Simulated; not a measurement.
B9SeN9 (slab)

Input file:

```
crystal:
  lattice:
    - [7.53, 0.0, 0.0]
    - [-3.765, 6.521171, 0.0]
    - [0.0, 0.0, 13.0]
  atoms:
    - { symbol: B, position: [0.0, 0.0, 0.0769231] }
    - { symbol: "N", position: [0.2222222, 0.1111111, 0.0769231] }
    - { symbol: B, position: [0.0, 0.3333333, 0.0769231] }
    - { symbol: "N", position: [0.2222222, 0.4444444, 0.0769231] }
    - { symbol: B, position: [0.0, 0.6666667, 0.0769231] }
    - { symbol: "N", position: [0.2222222, 0.7777778, 0.0769231] }
    - { symbol: B, position: [0.3333333, 0.0, 0.0769231] }
    - { symbol: "N", position: [0.5555556, 0.1111111, 0.0769231] }
    - { symbol: B, position: [0.3333333, 0.3333333, 0.0769231] }
    - { symbol: "N", position: [0.5555556, 0.4444444, 0.0769231] }
    - { symbol: B, position: [0.3333333, 0.6666667, 0.0769231] }
    - { symbol: "N", position: [0.5555556, 0.7777778, 0.0769231] }
    - { symbol: B, position: [0.6666667, 0.0, 0.0769231] }
    - { symbol: "N", position: [0.8888889, 0.1111111, 0.0769231] }
    - { symbol: B, position: [0.6666667, 0.3333333, 0.0769231] }
    - { symbol: "N", position: [0.8888889, 0.4444444, 0.0769231] }
    - { symbol: B, position: [0.6666667, 0.6666667, 0.0769231] }
    - { symbol: "N", position: [0.8888889, 0.7777778, 0.0769231] }
    - { symbol: Se, position: [0.7056786, 0.7249425, 0.2353846] }
basis:
  ecutwfc: 420.0
kpoints:
  mp_grid: { grid: [2, 2, 1] }
hamiltonian:
  xc: pbe
scf:
  occupations: { method: gaussian, width: 0.02 }
  lower_state_search: "off"
relax:
  f_tol: 0.03
  max_steps: 60
  adjacent_minimum: "off"
output:
  write_density: true
  write_potential: true
  elf: true
  volumetric_format: npy
```

Run with:

```sh
dft run input.yaml --threads 1 --pin off --max-ram 3072MiB --backend cpu --events-out ev --progress --plain --runs-dir out
```

The fields are those of the relaxed geometry.

Computed with DFT PBE, scalar-relativistic, plane waves, PAW.

Core electrons are frozen (PAW), and the valence fields are smoothed inside the atomic spheres.

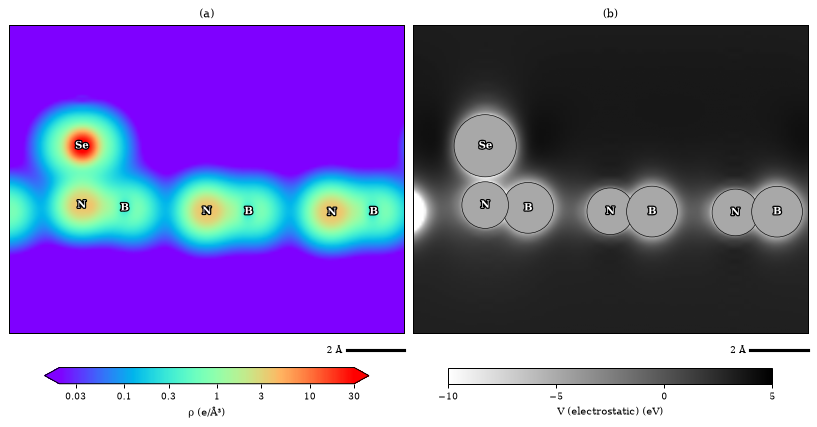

Figure 1. (a) valence charge density (pseudo); (b) electrostatic potential energy of an electron on the (110) plane of the calculation cell, a cut from vacuum to vacuum. Grey discs cover the atomic cores in the potential map.

**Describe what can be read from this map.**

The section cuts through N, B and Se sites.
B–N (1.45 Å): the density is about 1.8 e/Å³ at the midpoint.
Se–N (2.06 Å): the density is about 0.66 e/Å³ at the midpoint.
B–N (1.49 Å): the density is about 1.7 e/Å³ at the midpoint.
The density dies away to nearly zero in the vacuum.

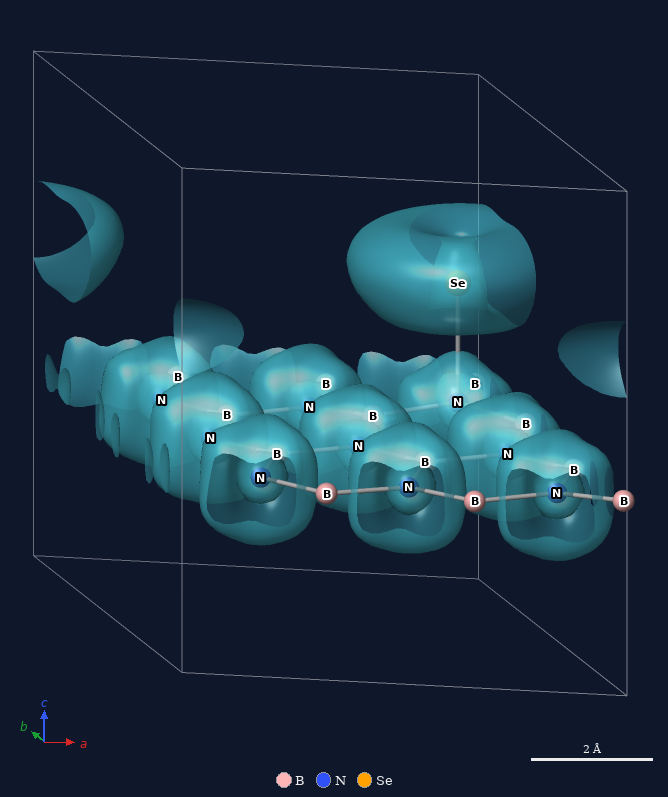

Figure 2. Isosurface of the electron localisation function at 0.65 (cyan), seen slightly off an axis. Core shells and regions of very low density are left out. Sticks mark near contacts.

**What do the ELF domains correspond to?**

The ELF exceeds this value in nine regions on N in which the atom's valence shell and bonds are merged and one region wrapped around Se (its valence shell), counted in one cell of 19 atoms. Counts are for one cell; the picture repeats the cell along the surface.


B–N (1.44 Å): the ELF peaks at about 0.95 between the atoms, as expected for a shared but strongly polarised pair. Se–N (2.06 Å): the ELF peaks at about 0.75 in the valence shell of N, 0.7 Å from its nucleus, and is about 0.50 at the midpoint.

**Does the calculation make it a metal, or give it a gap?**

It is gapped, with a Kohn–Sham gap of 2.3 eV at the computed k-points (the band edges may lie off the mesh, which would make the gap smaller).

Timing: the PBE relaxation behind this (19 atoms in its input) took 1.8 min (wall time) on one thread of Arm Neoverse V1, with a peak memory of 0.75 GiB. The host was shared with other jobs. The program was a development build.
